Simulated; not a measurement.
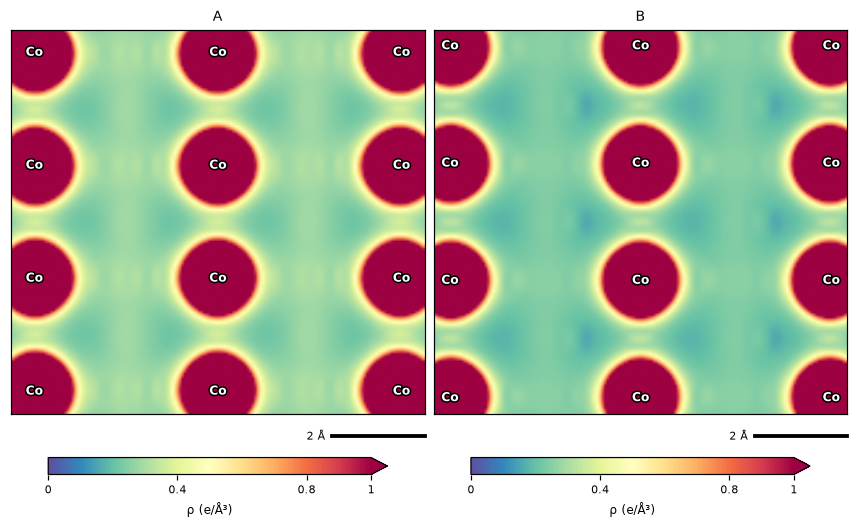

Co. The valence charge density (pseudo) of two cells that differ in size, on the (100) plane of each (indices in the axes of the calculation cell), at one length scale and on one colour scale; one has 11.3 and the other 12.6 Å³ an atom.

Theory: DFT, revPBE, plane waves (420 eV) with PAW, scalar-relativistic.

The larger cell:

```yaml
crystal:
  lattice:
    - [4.14290, 0.00000, 0.00000]
    - [-2.07145, 3.58785, 0.00000]
    - [0.00000, 0.00000, 2.54873]
  atoms:
    - { symbol: Co, position: [0.00000, 0.00000, 0.00000] }
    - { symbol: Co, position: [0.33333, 0.66667, 0.50000] }
    - { symbol: Co, position: [0.66667, 0.33333, 0.50000] }
```

The smaller cell: a = 3.989 Å, b = 3.989 Å, c = 2.454 Å, α = 90.00°, β = 90.00°, γ = 120.00°.

### Which is the denser cell? Describe the effect of the change.

Panel A is the smaller cell, by 11 % in volume. From the larger cell to the smaller, one Co–Co contact goes from 2.55 to 2.45 Å, and the density at its midpoint from 0.33 to 0.37 e/Å³; the pressure goes from −17 to 0.1 GPa; the largest moment (Co) goes from 1.9 to 1.8 μB.

Of two timed runs behind this (revPBE equation of state; inputs of 3 atoms), the shorter needed 21 s of wall time and the longer 29 s, on 2 threads (processor not recorded). The program was a development build.
